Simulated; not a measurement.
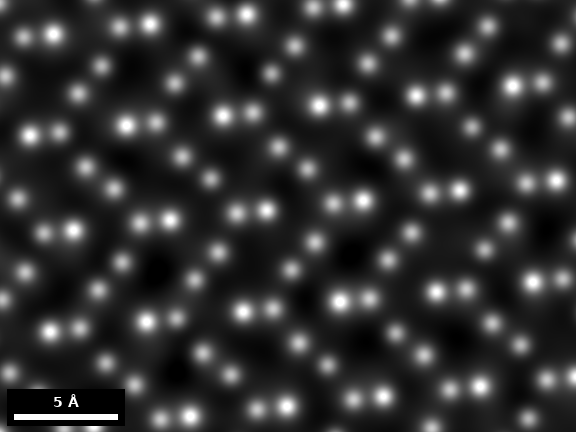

Integrated-DPC-like image of PaI3 (Ama2, No. 40). Simulated as the projected potential of neutral atoms (B = 0.5 Å²) blurred by a 0.56 Å probe, the thin-sample limit of integrated differential phase contrast. The speckle of an amorphous layer was added. Structure used: a calculation's starting geometry; the starting structure was generated, so it need not be a known form of this composition.

```cif
data_structure
_symmetry_space_group_name_H-M 'Ama2'
_symmetry_Int_Tables_number 40
_cell_length_a 9.4965
_cell_length_b 9.3513
_cell_length_c 7.1510
_cell_angle_alpha 90.000
_cell_angle_beta 90.000
_cell_angle_gamma 90.000
_cell_volume 635.05
loop_
_atom_site_label
_atom_site_type_symbol
_atom_site_symmetry_multiplicity
_atom_site_Wyckoff_symbol
_atom_site_fract_x
_atom_site_fract_y
_atom_site_fract_z
_atom_site_occupancy
Pa1 Pa 4 b 0.75000 0.58735 0.90795 1
I1 I 4 b 0.75000 0.93175 0.02358 1
I2 I 8 c 0.43708 0.68254 0.03423 1
```

### Which beam direction gives this image, [100], [102], [111] or [001]? (Directions equivalent by symmetry count as one.)

[001]. The projected cells are 5.89 × 5.89 Å, 105° for [100]; 3.96 × 5.08 Å, 113° for [102]; 3.70 × 5.76 Å, 100° for [111]; 4.68 × 9.50 Å, 90° for [001], and the image repeats as the [001] one does.

Timing: the run behind this (8 atoms in its input, 3 SCF iterations) took 6.9 min of wall time on 4 threads (processor not recorded). The program was a development build.
